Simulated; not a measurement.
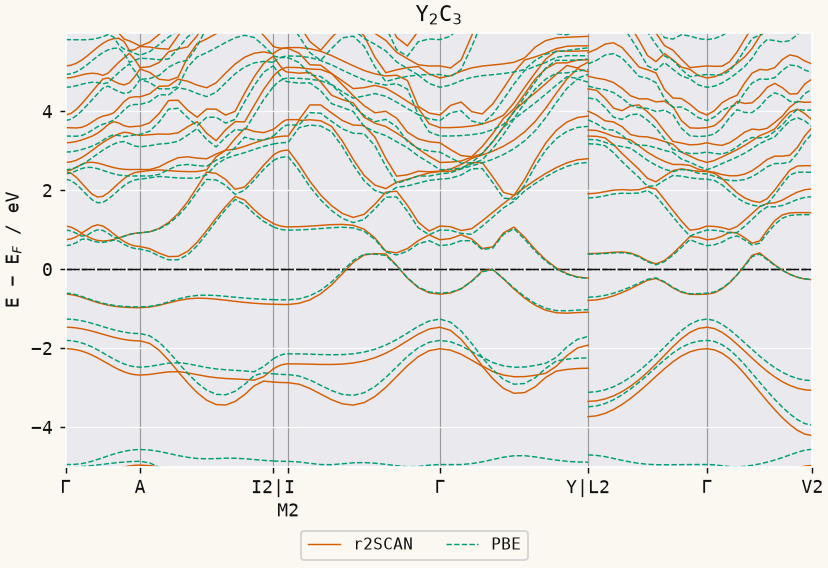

Band structures of Y₂C₃, space group C2/m, 5 atoms in the cell, by two methods on the same cell. Each is counted from its own Fermi level.

What changes from one method to the other?

Answer. Both give a metal. The 3 bands that come within 1 eV of the Fermi level differ by 0.08 eV on average and by 0.20 eV at most (at V2).

Settings. r2SCAN: DFT r2SCAN, scalar-relativistic, plane waves, PAW, no spin polarisation, 10×10×8 k mesh, 500 eV cutoff. PBE: DFT PBE, scalar-relativistic, plane waves, PAW, no spin polarisation, 10×10×8 k mesh, 420 eV cutoff, Gaussian smearing of 0.1 eV.

The structure is an invented one, so it need not be a known or stable phase.

Of two timed runs behind this (inputs of 5 atoms), the shorter took 82 s of wall time and the longer 2.3 min, on one thread of Arm Neoverse V2. The hosts were shared, and the program was a development build.
